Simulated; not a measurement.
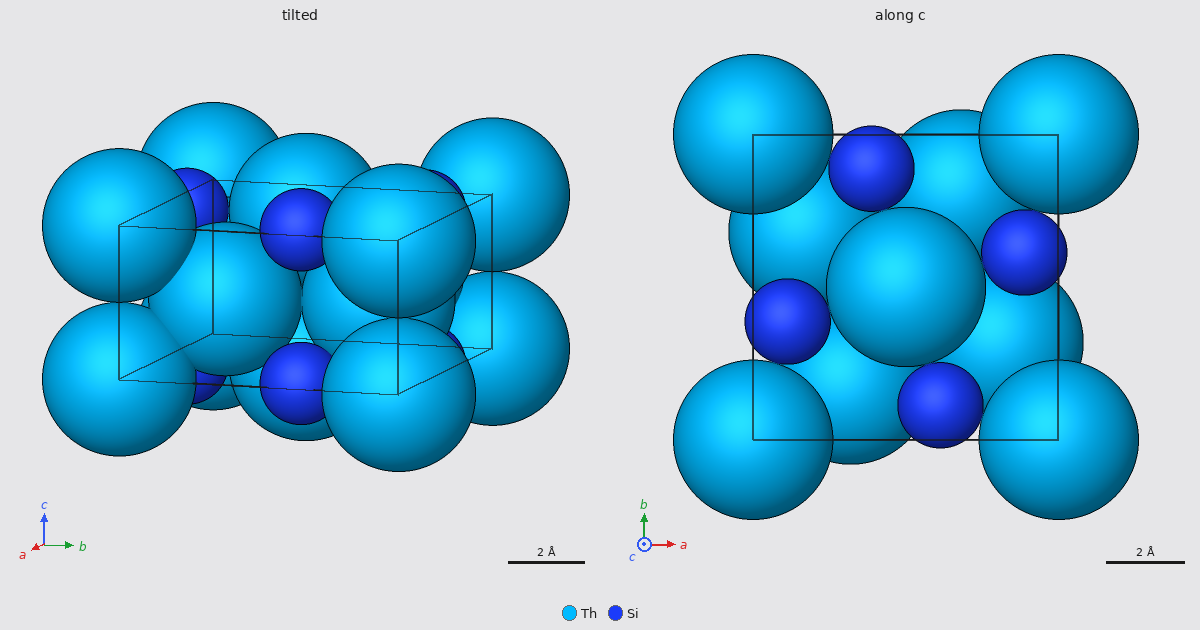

View slightly off an axis and along the c axis, drawn as a space-filling model. The wireframe shows the conventional unit cell.

Th3Si2, space group P4/mbm (No. 127), a = 7.851 Å, b = 7.851 Å, c = 4.151 Å, α = 90.00°, β = 90.00°, γ = 90.00°. The structure comes from a structure type known for this compound. Earlier steps of the study may have refined or changed the cell and positions. The program was used for an electronic-structure calculation on it.

This one geometry was computed with an electronic-structure code (DFT, plane waves, PAW) at five levels of theory: PBEsol, PBE with spin-orbit coupling, LDA, r2SCAN and PBE.

> Which level gives the highest pressure at this volume, and what does that say about its equilibrium volume?

Highest: r2SCAN (0.5 GPa) and PBE (0.0 GPa), which points to the largest equilibrium volume. Lowest, with the smallest volume: LDA (-4.8 GPa). Levels within 0.5 GPa of each other can't be told apart.

> How does the band gap change with the level of theory?

All levels give a metal.

> Collect the results in a table.

| level | cutoff (eV) | k-mesh of the run's cell | gap (eV) | pressure (GPa) |
| --- | --- | --- | --- | --- |
| PBEsol | 420 | 4×4×6 | metal | -3.2 |
| PBE with spin-orbit coupling | 420 | 4×4×6 | metal | -0.3 |
| LDA | 420 | 4×4×6 | metal | -4.8 |
| r2SCAN | 500 | 4×4×6 | metal | 0.5 |
| PBE | 420 | 4×4×6 | metal | 0.0 |

Gaps are taken on the k-mesh, the band path or extra points of each run.

Wall time of the runs with 10 atoms in the input: PBEsol single point, 11 s; LDA single point, 12 s; r2SCAN single point, 17 s; PBE single point, 52 s; PBE single point with spin-orbit coupling, 83 s. They ran on 4 threads (processor not recorded). The times give a sense of scale, and aren't a controlled comparison. The program was a development build.
